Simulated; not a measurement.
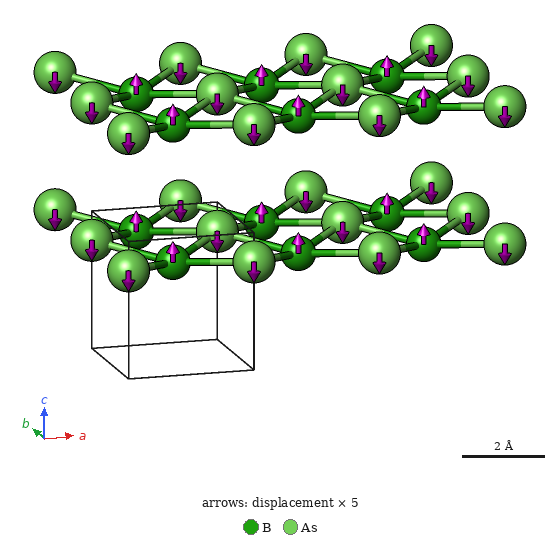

This is a relaxation of solid BAs (a generated structure, set up in P4mm) (coarse preliminary run). The starting structure is drawn; purple arrows show the displacements (the part carried along by the change of the cell is left out), 5 times their true length.

The picture is a ball-and-stick view of the cell of the calculation, repeated 3 × 2 × 2 with one cell outlined, seen slightly off an axis.

Level of theory: DFT PBE, scalar-relativistic, plane waves, PAW. (plane-wave cutoff 420 eV; k-point mesh 6 × 6 × 6; occupations gaussian; smearing width 0.1 eV; no spin polarisation; cell and atoms relaxed; force threshold 0.04 eV/Å; at most 70 steps)

### What happened in the run?

After 7 accepted moves (9 points after the start) the energy has fallen by 0.435 eV per cell of the calculation. Largest force component: 0.47 eV/Å at the start, 0.00046 eV/Å at the end. Pressure: −10.77 GPa at the start and −0.29 GPa at the end. The line search rejected the trial step at point 6 of the run, counted from 0. The SCF was repeated once at an unchanged geometry on a basis and grid sized afresh for the cell, which shifted the energy by 1.6 meV per cell of the calculation at most. The largest moves relative to the cell, 0.11 Å, are those of B and As atoms. By element the largest moves are B 0.11 Å, As 0.11 Å. Cell: a = b 3.216 → 3.145 Å (−2.2 %), c 3.486 → 2.704 Å (−22.4 %). Volume −25.8 %. Some distances before and after: As–As 3.486 → 2.704 Å, As–B 2.292 → 2.224 Å. Among the angles between lasting bonds that change: As–B–As 165.9° → 180.0°, B–As–B 165.9° → 180.0°. The space group (tolerance 0.01 Å) goes from P4mm (No. 99) to P4/mmm (No. 123). The run took 83 s on 1 thread of Intel(R) Xeon(R) Processor @ 2.50GHz (Skylake/Cascade Lake) (shared host), peak memory 0.34 GiB.
